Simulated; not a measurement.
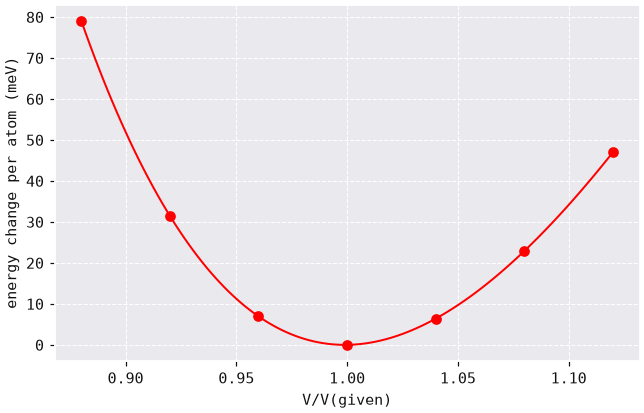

The picture above shows the energy change per atom against V/V(given).

Computed with an electronic-structure code: plane-wave DFT, scalar-relativistic PAW made under PBE with cores redone for the functional, no dispersion; the given relaxed cell is scaled uniformly, energy at zero smearing counts from the unscaled cell, pressure at the given Fermi-Dirac smearing is positive in compression. Level: RPBE, no spin polarisation.

### For which of these solids was it computed?
A. Lu, Pm-3m (No. 221), 34.9 Å³/atom
B. Os, Fd-3m (No. 227), 21.7 Å³/atom
C. Ag, P6/mmm (No. 191), 19.1 Å³/atom

C, Ag: energy change per atom from 0.00 meV to 79.08 meV, V0 19.1 Å³/atom, B0 69.9 GPa. The others give: Lu, energy change per atom from 0.00 meV to 45.46 meV, V0 34.68 Å³/atom, B0 27.4 GPa; Os, energy change per atom from 0 meV to 241 meV, V0 21.71 Å³/atom, B0 196 GPa.

Cost: 21 timed runs behind this (RPBE equation of state) took 0.89 to 9.5 s of wall time each (median 1.2 s), on 2 threads of Arm Neoverse N1 or Arm Neoverse V2. The hosts were shared, and the program was a development build.
